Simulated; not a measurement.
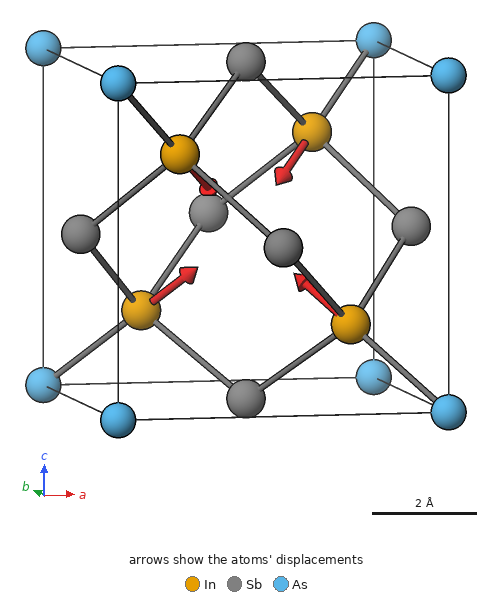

One vibrational mode of solid In₄Sb₃As (a generated structure) at the zone centre. Displacements are drawn as red arrows; their common scale and sign are arbitrary. The picture is a ball-and-stick view of the cell of the calculation, seen slightly off an axis.

All numbers below come from DFT PBE, scalar-relativistic, plane waves, PAW. Set-up: plane-wave cutoff 420 eV; k-point mesh 6 × 6 × 6; occupations fermi dirac; smearing width 0.15 eV; no spin polarisation.

The frequencies depend somewhat on the k-mesh and the smearing.

### What mode is this, and where does it lie in the spectrum?

This is the A₁ mode at 141 cm⁻¹, optical level 2 of 7, counted from below (close levels taken together), Raman-active by symmetry. The Sb and As atoms stay at rest; atoms of one kind move against one another, with no net shift of their sublattice; it stretches short As–In bonds (2.73 Å).

Cost: the PBE phonon run behind this took 5.1 min on 4 threads of Intel Xeon 6975P-C (Granite Rapids), with a peak memory of 5.8 GiB. The host was shared, so the time is rough. The program was a development build.
